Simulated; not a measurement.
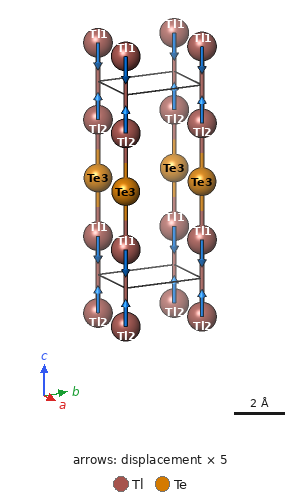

This is a relaxation of a crystal of Tl2Te (a generated structure, set up in P6/mmm) (coarse preliminary run). The starting structure is drawn; blue arrows show the displacements (the part carried along by the change of the cell is left out), 5 times their true length.

Style: ball-and-stick. Shown: the cell of the calculation, slightly off an axis.

All numbers below come from DFT PBE, scalar-relativistic, plane waves, PAW. Settings: plane-wave cutoff 420 eV; k-point mesh 6 × 6 × 2; occupations gaussian; smearing width 0.1 eV; no spin polarisation; cell and atoms relaxed; force threshold 0.04 eV/Å; at most 70 steps.

### Atoms of which element are displaced furthest, and by how much?

Thallium: up to 0.23 Å, against 0.00 Å for tellurium.

### What happened in the run?

The largest moves relative to the cell, 0.23 Å, are those of Tl1 and Tl2. Tl1 goes along −c. Te stays in place. The drawn cell changes as follows: a = b 4.331 → 4.429 Å (+2.3 %), c 7.838 → 8.341 Å (+6.4 %); the volume changes by +11.3 %. Some distances before and after: Tl1–Te3 2.359 → 2.740 Å, Tl1–Tl2 3.119 → 2.862 Å. The space group stays P6/mmm (No. 191). After 4 accepted moves (5 points after the start) the energy has fallen by 1.892 eV per cell of the calculation. The largest force component goes from 6.7 to 0.016 eV/Å. The pressure goes from 11.07 to 0.00 GPa. The SCF was repeated once at an unchanged geometry on a basis and grid sized afresh for the cell, which shifted the energy by 2.0 meV per cell of the calculation at most.

Limits of the set-up: the k-point mesh may be coarse for a cell with partly filled bands.

Run time: the PBE cell relaxation behind this (3 atoms in its input) took 18 s of wall time on one thread of Intel Xeon Platinum 8488C (Sapphire Rapids), with a peak memory of 0.46 GiB. The command was `dft run input.yaml --threads 1 --pin off --max-ram 2048MiB --backend cpu --events-out ev --progress --plain --runs-dir out`. The host was shared, and the program was a development build.
